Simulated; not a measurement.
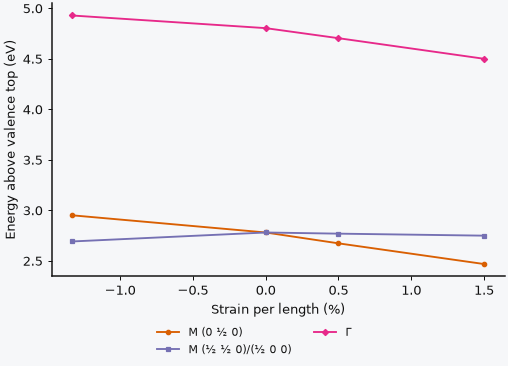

Lowest conduction level at each named k point, counted from the valence-band top at Γ.

System: wurtzite SiC, space group P6_3mc (No. 186), 4 atoms in the cell, relaxed with r2SCAN; unstrained, a = 3.075 Å, c = 5.048 Å (hexagonal axes). The cell is strained along x with the other two lengths held, and the atoms are relaxed again with r2SCAN. Points keep the names of the unstrained cell; those that the strain makes unlike carry their reduced coordinates. Computed with an electronic-structure code: PBE, built-in PAW set, no spin polarisation, no spin-orbit coupling, 12×12×6 k mesh, 420 eV cutoff, Fermi-Dirac smearing of 0.02 eV.

How does the strain split the M points of the conduction band?

Unstrained, the M points are equivalent. At +1.5 % the lowest conduction level is 2.47 eV at M (0 ½ 0) and 2.75 eV at M (½ ½ 0)/(½ 0 0) above the valence top, a splitting of 0.28 eV, or 187 meV for each 1 % of strain on average.

The values:
```csv
strain,M (0 ½ 0) (eV),M (½ ½ 0)/(½ 0 0) (eV),Γ (eV)
−1.33 %,2.95,2.69,4.93
0 %,2.78,2.78,4.80
+0.5 %,2.67,2.77,4.71
+1.5 %,2.47,2.75,4.50
```

The smallest gap over all k points computed is 2.14, 2.28, 2.28 and 2.30 eV in turn; it lies up to 0.55 eV under the lowest value plotted. The strain splits the twofold valence top at Γ, and levels count from its highest part. LDA, GGA and most meta-GGA functionals understate gaps. The cell was built by a generator and needn't be a form met in nature.

Timing: 4 timed runs behind this (PBE single point; inputs of 4 atoms) took 2.6 to 11 s of wall time each, on 2 to 4 threads of Arm Neoverse N1 or Arm Neoverse V1 (where recorded). Launch command of the longest: `dft run input.yaml --threads 2 --pin off --max-ram 2211MiB --backend cpu --events-out ev --progress --plain --runs-dir out`. Some hosts were shared, and the program was a development build.
